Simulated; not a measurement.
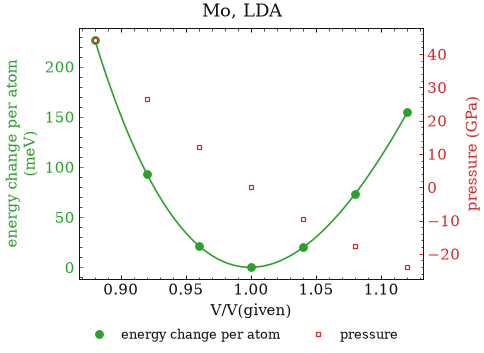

Figure. Energy change per atom and pressure against V/V(given) for Mo, space group P6_3/mmc (No. 194).

V(given) is 15.28 Å³/atom.

A third-order Birch–Murnaghan fit gives V0 = 15.27 Å³/atom, B0 = 269 GPa and B′ = 4.0. The energy change per atom is 227 meV at V/V(given) 0.88 and 154 meV at 1.12; the lowest computed point is at V/V(given) 1.00 (0 meV). The pressure falls from 44.32 GPa at V/V(given) 0.88 to −24.08 GPa at 1.12, and changes sign near 1.00.

Method: plane-wave DFT, scalar-relativistic PAW made under PBE with cores redone for the functional, no dispersion; the given relaxed cell is scaled uniformly, energy at zero smearing counts from the unscaled cell, pressure at the given Fermi-Dirac smearing is positive in compression. Level: LDA, no spin polarisation.

- wave cutoff: 420 eV
- smearing width: 0.1 eV
- k mesh: 15×15×4

Cell as given: a = 2.734 Å, b = 2.734 Å, c = 9.442 Å, α = 90.00°, β = 90.00°, γ = 120.00°; 4 atoms.

Time and hardware: 7 timed runs behind this (inputs of 4 atoms) needed 3.1 to 5.4 s of wall time each (median 4 s), on 2 threads of Arm Neoverse V1. The hosts were shared with other jobs. The program was a development build.
